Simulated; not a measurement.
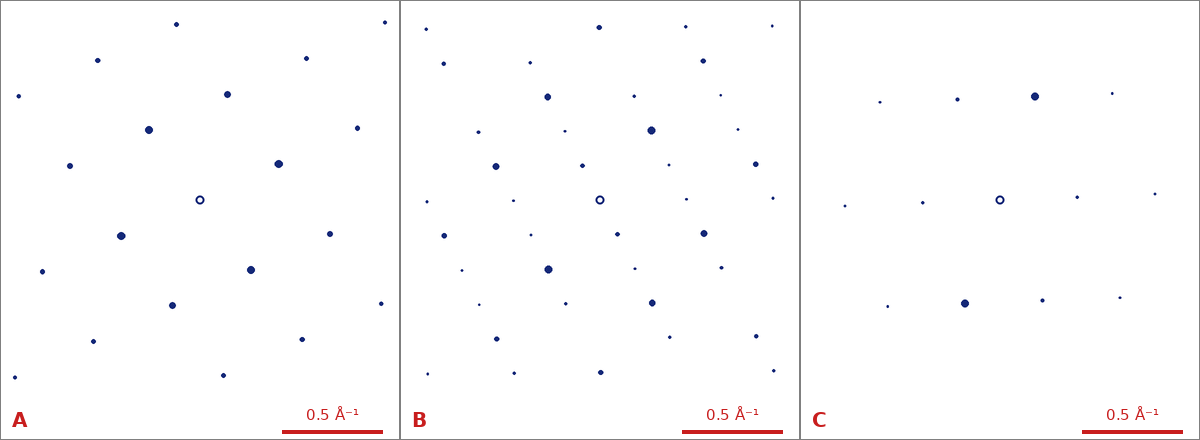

The patterns are kinematic simulations for 300 kV electrons (no multiple scattering; isotropic B = 0.5 Å²).

All three come from VP₂, space group P-3m1 (No. 164), a = 2.98 Å, c = 5.20 Å (hexagonal axes). Structure: the end point of a relaxation at fixed volume with the program, DFT PBEsol, scalar-relativistic, plane waves, PAW; the starting structure was generated, so it need not be a known form of this composition.

```cif
data_structure
_symmetry_space_group_name_H-M 'P-3m1'
_symmetry_Int_Tables_number 164
_cell_length_a 2.9793
_cell_length_b 2.9793
_cell_length_c 5.1959
_cell_angle_alpha 90.000
_cell_angle_beta 90.000
_cell_angle_gamma 120.000
_cell_volume 39.94
loop_
_atom_site_label
_atom_site_type_symbol
_atom_site_symmetry_multiplicity
_atom_site_Wyckoff_symbol
_atom_site_fract_x
_atom_site_fract_y
_atom_site_fract_z
_atom_site_occupancy
V1 V 1 a 0.00000 0.00000 0.00000 1
P1 P 2 d 0.33333 0.66667 0.31693 1
```

### Assign the zone axes [100], [121], [201] to A, B and C.

A is [121]: centred rectangular net of 1 -1 1 at d = 2.31 Å and 1 0 -1 at d = 2.31 Å, at 78.3°. B is [100]: rectangular net of 0 0 1 at d = 5.20 Å and 0 1 0 (weak) at d = 2.58 Å, at 90.0°. C is [201]: centred rectangular net of 0 1 0 (weak) at d = 2.58 Å and 1 0 -2 at d = 1.83 Å, at 69.2°.

The PBEsol fixed-volume relaxation behind this (3 atoms in its input) took 18 s on 4 threads of Arm Neoverse N1. The command was `dft run input.yaml --threads 4 --pin off --max-ram 4096MiB --backend cpu --events-out ev --progress --plain --runs-dir out`. The host was shared with other jobs. The program was a development build.
